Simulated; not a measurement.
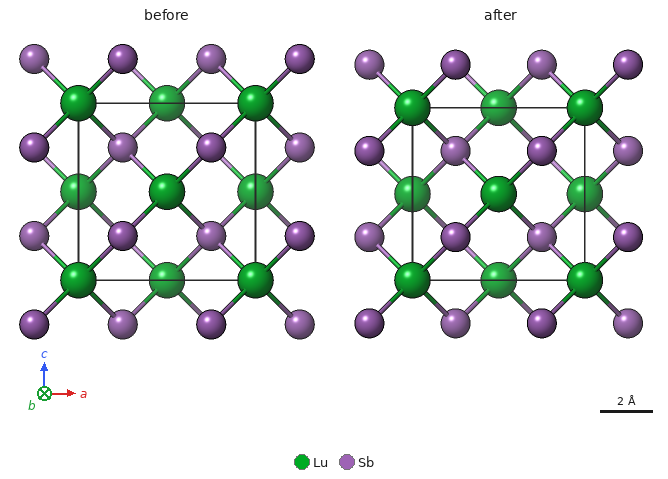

The structure of a crystal of LuSb (built on the zincblende type) before (left) and after (right) a relaxation, at one scale.

The picture is a ball-and-stick view of the conventional cell (4 times the calculation's cell), seen along the b axis. Lengths and directions refer to the drawn axes.

These are results of DFT, LDA, plane waves, PAW, not measurements.

The input:
```yaml
crystal:
  lattice:
    - [0.0, 3.4223054408, 3.4223054408]
    - [3.4223054408, 0.0, 3.4223054408]
    - [3.4223054408, 3.4223054408, 0.0]
  atoms:
    - { symbol: Lu, position: [0.0, 0.0, 0.0] }
    - { symbol: Sb, position: [0.25, 0.25, 0.25] }
kpoints:
  mp_grid: { grid: [6, 6, 6] }
hamiltonian:
  xc: lda
scf:
  occupations: { method: fermi_dirac, width: 0.02 }
relax:
  f_tol: 0.005
  cell: {}
```

Run as
```bash
dft run input.yaml --threads 2 --pin off --max-ram 2211MiB --backend cpu --events-out ev --progress --plain --runs-dir out
```

### What changed between the two?

The atoms keep their places relative to the cell (all moves are under 0.005 Å). The drawn cell changes as follows: a = b = c 6.845 → 6.667 Å (−2.6 %); the volume changes by −7.6 %. Near-neighbour distances that change, for instance: Lu1–Sb2 2.964 → 2.887 Å. The space group stays F-43m (No. 216). After 3 accepted moves (4 points after the start) the energy has fallen by 61.8 meV per cell of the calculation. All forces vanish by symmetry, so only the cell relaxes. The pressure goes from −3.05 to −0.02 GPa. The SCF was repeated once at an unchanged geometry on a basis and grid sized afresh for the cell, which shifted the energy by 1.0 meV per cell of the calculation at most. Cost: 10 s on 2 threads of Arm Neoverse V1 (shared host), peak memory 0.36 GiB.
